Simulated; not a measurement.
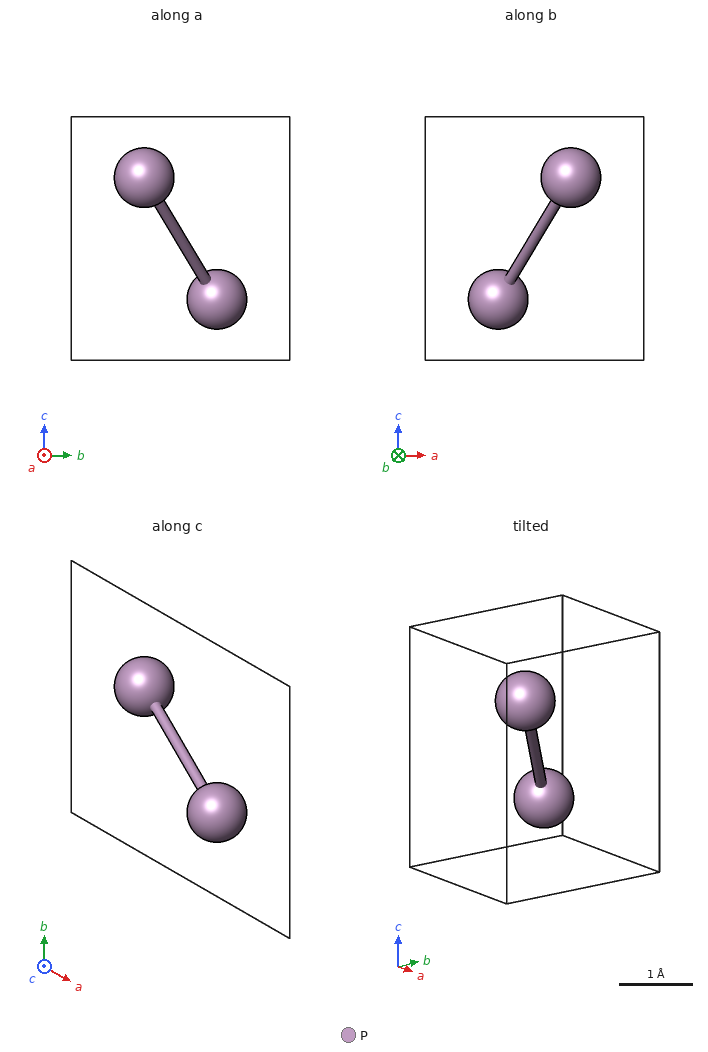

The image is a ball-and-stick drawing of a crystal, viewed along the a axis, along the b axis, along the c axis and slightly off an axis. The frame is the conventional unit cell; atoms at its boundary are shown with their periodic copies.

Lattice parameters: a = 3.493 Å, b = 3.493 Å, c = 3.374 Å, α = 90.00°, β = 90.00°, γ = 120.00°.

Reconstruct the structure as a table of Wyckoff sites.

Answer. Space group P6_3/mmc (No. 194).
```csv
atom,site,x,y,z
P,2c,0.3333,0.6667,0.2500
```

The cell started as a structure type filled with this element by a generator (whether the element takes this form wasn't checked). Earlier steps of the study may have refined or changed the cell and positions. It went into a calculation with the program.

Cost: the BLYP equation of state behind this (2 atoms in its input) took 0.9 s on 2 threads (processor not recorded). The program was a development build.
